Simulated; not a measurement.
TiO

```
Ti O
1.0
     4.93858    0.00000    0.00000
     0.00000    0.00000   -4.93858
     0.00000    4.93858    0.00000
Ti O
4 4
Direct
  0.50000 0.50000 0.00000
  0.00000 0.50000 0.50000
  0.00000 0.00000 0.00000
  0.50000 0.00000 0.50000
  0.25000 0.75000 0.25000
  0.75000 0.75000 0.75000
  0.75000 0.25000 0.25000
  0.25000 0.25000 0.75000
```

Space group F-43m; a generated structure, not necessarily the stable one; built by placing these elements on a known structure type; computed pressure about −26 GPa in this cell.

Computed with an electronic-structure code, Kohn-Sham DFT of a periodic cell, HSE06 form with a typed share of exact exchange, built-in PAW.

> What will maps of the valence pseudo-density and electron localisation function show?

Ti–O (2.14 Å): the density is about 0.47 e/Å³ at the midpoint; the ELF peaks at about 0.85 in the valence shell of O, 0.6 Å from its nucleus, and is about 0.15 at the midpoint (no localised pair shows between them).
The ELF has a maximum of about 0.85 in the space between the atoms, 2.1 Å from four Ti atoms, on no atom or two-centre bond.

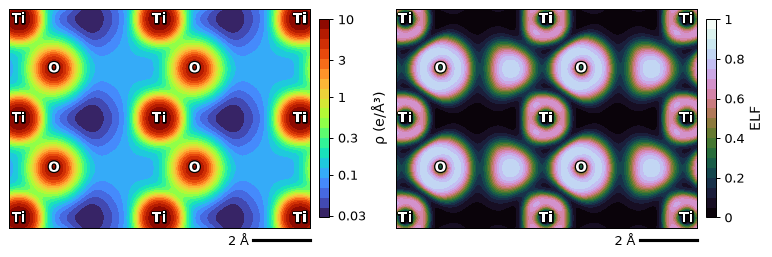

Computed valence pseudo-density and electron localisation function on the (101) plane of the conventional cell, in this order. 

The density is the valence pseudo-density of a PAW calculation; it isn't the true density close to the nuclei.

Run time: the run behind this (2 atoms in its input) needed 12 s on one NVIDIA H100 GPU, with 2 threads of AMD EPYC 7R13 (Zen 3). The host was shared with other jobs. The program was a development build.
